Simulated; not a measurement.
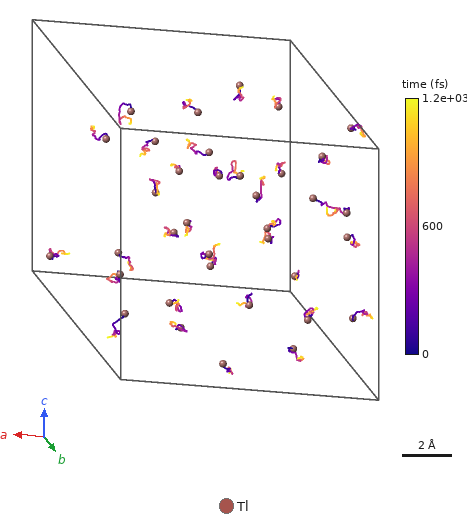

A Born-Oppenheimer molecular dynamics run of a 36-atom cell of Tl, 1.20 ps long. It starts from the last geometry of an earlier run, with fresh velocities. Lines trace each atom's path, coloured by time; spheres stand at the starting positions. Seen from a free direction in the simulation cell.

Level of theory: DFT PBE, scalar-relativistic, plane waves, PAW. Settings: plane-wave cutoff 420 eV; k-point mesh 1 × 1 × 1; Fermi-Dirac smearing 0.11 eV; volume 1.1 times that of the reference cell; Langevin thermostat (NVT); set temperature 1040 K, then to 300 K over 300 steps, then to 300 K over 100 steps; time step 3 fs; friction 0.02 per fs.

Input
```yaml
crystal:
  lattice:
    - [10.715068, 0.0, 0.0]
    - [-5.357534, 9.279521, 0.0]
    - [0.0, 0.0, 11.422262]
  atoms:
    - { symbol: Tl, position: [-0.06415368, 0.0125897, 0.07005226] }
    - { symbol: Tl, position: [0.17040797, 0.24598744, 0.30318708] }
    - { symbol: Tl, position: [0.03506797, 0.00264018, 0.46823845] }
    - { symbol: Tl, position: [0.0793598, 0.09926997, 0.77256651] }
    - { symbol: Tl, position: [0.05217893, 0.34970072, 0.03390257] }
    - { symbol: Tl, position: [0.16320057, 0.52715958, 0.2762359] }
    - { symbol: Tl, position: [0.02803644, 0.33853412, 0.51556379] }
    - { symbol: Tl, position: [0.06838605, 0.55924324, 0.77440851] }
    - { symbol: Tl, position: [0.01683069, 0.73619067, -0.03233301] }
    - { symbol: Tl, position: [0.04760366, 0.84680261, 0.25542682] }
    - { symbol: Tl, position: [0.00368906, 0.65371249, 0.49847609] }
    - { symbol: Tl, position: [0.07121569, 0.84542737, 0.67273209] }
    - { symbol: Tl, position: [0.31097435, 0.00292529, 0.07676337] }
    - { symbol: Tl, position: [0.46552754, 0.18883211, 0.31743061] }
    - { symbol: Tl, position: [0.31723826, 0.00686446, 0.53106092] }
    - { symbol: Tl, position: [0.46217943, 0.30435894, 0.80705818] }
    - { symbol: Tl, position: [0.33682444, 0.40994332, -0.02968227] }
    - { symbol: Tl, position: [0.48973516, 0.51168151, 0.32984841] }
    - { symbol: Tl, position: [0.30128589, 0.31214297, 0.57062385] }
    - { symbol: Tl, position: [0.47759097, 0.59119099, 0.67713265] }
    - { symbol: Tl, position: [0.20299045, 0.62720615, 0.02654466] }
    - { symbol: Tl, position: [0.45492519, 0.86489983, 0.28256252] }
    - { symbol: Tl, position: [0.30663153, 0.63498473, 0.50128607] }
    - { symbol: Tl, position: [0.43439895, 0.88197956, 0.72828997] }
    - { symbol: Tl, position: [0.54389367, -0.1730294, 0.02547265] }
    - { symbol: Tl, position: [0.7058854, 0.11581139, 0.1467404] }
    - { symbol: Tl, position: [0.72678445, 0.03775087, 0.56403864] }
    - { symbol: Tl, position: [0.69000923, 0.21169892, 0.7522646] }
    - { symbol: Tl, position: [0.76257264, 0.35563131, 0.00318379] }
    - { symbol: Tl, position: [0.84421643, 0.53841841, 0.23176784] }
    - { symbol: Tl, position: [0.66233452, 0.40899495, 0.51667227] }
    - { symbol: Tl, position: [0.73912847, 0.62907267, 0.80930215] }
    - { symbol: Tl, position: [0.63319015, 0.60958806, 0.06778525] }
    - { symbol: Tl, position: [0.79721101, 0.96064507, 0.30457577] }
    - { symbol: Tl, position: [0.69879796, 0.72317683, 0.49014401] }
    - { symbol: Tl, position: [0.76057972, 0.96456922, 0.83388731] }
basis:
  ecutwfc: 420.0
kpoints:
  mp_grid: { grid: [1, 1, 1] }
hamiltonian:
  xc: pbe
scf:
  occupations: { method: fermi_dirac, width: 0.11 }
  lower_state_search: "off"
md:
  timestep: 3
  n_steps: 400
  ensemble: nvt_langevin
  temperature: 1040.0
  initial_velocities: maxwell_boltzmann
  seed: 484793
  friction: 0.02
  temperature_schedule:
    - { n_steps: 300, end_temperature: 300.0 }
    - { n_steps: 100, end_temperature: 300.0 }
```

Launched with:
```bash
dft run input.yaml --threads 4 --pin off --max-ram 10240MiB --backend cpu --events-out ev --progress --plain --runs-dir out
```

Describe the motion.

Answer. In the second half of the run the atoms are, in the root-mean-square, this far from where they began (common drift taken out): Tl 0.62 Å. Against the typical shortest distance between atoms in the first frame, about 2.9 Å these are large excursions, but over 1.20 ps one can't yet tell strong vibration from the start of diffusion. Under the programmed temperature the kinetic temperature goes from 1023 K (first eighth) to 337 K (last eighth), with a peak of 1228 K. The potential energy in the second half lies on average 136 meV per atom below the first frame. The first frame is far from relaxed (forces up to 3.7 eV/Å), so much of the motion is the structure settling.

Limits of the set-up: the k-point mesh may be coarse for a cell with partly filled bands.

The PBE dynamics run behind this (36 atoms in its input) took 17 min of wall time on 4 threads of Intel Xeon 6975P-C (Granite Rapids). The host was shared, so the time is rough. The program was a development build.
